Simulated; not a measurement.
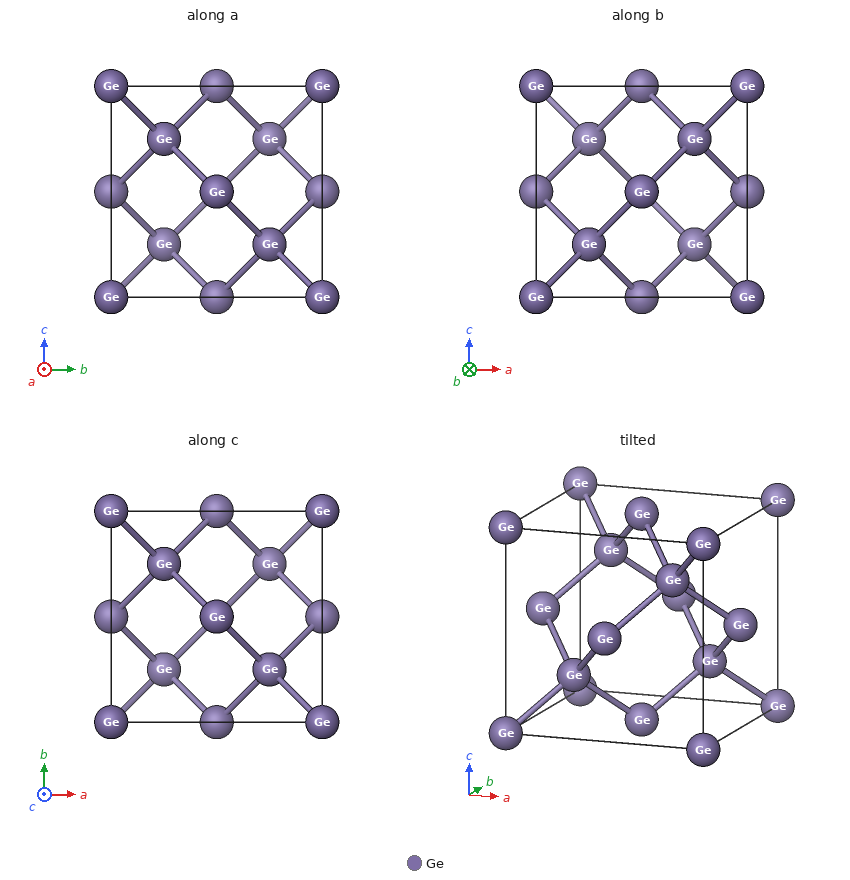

This ball-and-stick model is shown along the a axis, along the b axis, along the c axis and slightly off an axis. The box is the conventional unit cell; atoms on or close to its faces, edges and corners are drawn wherever they repeat.

Lattice parameters: a = 5.5886 Å, b = 5.5886 Å, c = 5.5886 Å, α = 90.000°, β = 90.000°, γ = 90.000°.

Give the structure in the form of a CIF with its space group and independent sites.

Answer.
```cif
data_structure
_symmetry_space_group_name_H-M 'F d -3 m :1'
_symmetry_Int_Tables_number 227
_cell_length_a 5.5886
_cell_length_b 5.5886
_cell_length_c 5.5886
_cell_angle_alpha 90.000
_cell_angle_beta 90.000
_cell_angle_gamma 90.000
_cell_volume 174.55
loop_
_atom_site_label
_atom_site_type_symbol
_atom_site_symmetry_multiplicity
_atom_site_Wyckoff_symbol
_atom_site_fract_x
_atom_site_fract_y
_atom_site_fract_z
_atom_site_occupancy
Ge1 Ge 8 a 0.0000 0.5000 0.5000 1
```

The structure was taken from a structure type filled with this element by a generator (whether the element takes this form wasn't checked). The cell was then strained or its atoms displaced on purpose. It was run through an electronic-structure code as a DFT input.

The r2SCAN single point behind this (2 atoms in its input) needed 1.2 s of wall time on 4 threads of Arm Neoverse V1, with a peak memory of 0.43 GiB. The command was `dft run input.yaml --threads 4 --pin off --max-ram 4608MiB --backend cpu --events-out ev --progress --plain --runs-dir out`. The host was shared, and the program was a development build.
